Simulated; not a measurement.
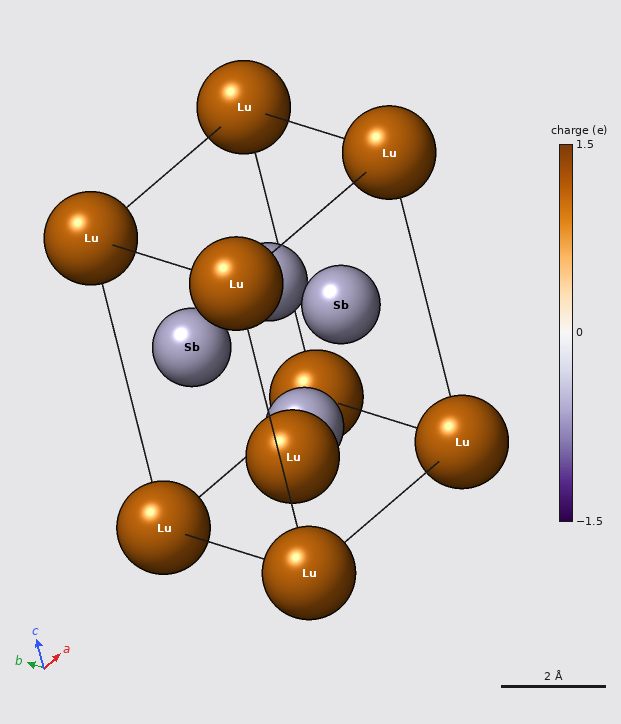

Spheres-only representation of a periodic structure, projected slightly off an axis. The wireframe shows the simulation cell. The atoms of this LuSb₂ cell are coloured by their Bader charge.

The numbers come from an electronic-structure code, DFT, PAW plane waves, PBEsol, using E_cut = 420 eV, k-point mesh 7×7×7, cold smearing of 0.13 eV, no spin polarisation.

Q: Which element is the most positive, and which the most negative?

A: Most positive: Lu; most negative: Sb. Charges: about Lu +1.1 e; Sb -0.5 e.

About the cell: it is a generated cell, made by putting these elements into a known structure type (the compound may or may not exist in this form), and it is unrelaxed. It was the input of a calculation with the program.

At this level of theory the cell isn't at rest (compressed, at 5 GPa), so its distances can differ from those at equilibrium, the more so the softer the solid.

Cost: the run behind this (6 atoms in its input) needed 43 s of wall time on one thread (processor not recorded). The program was a development build.
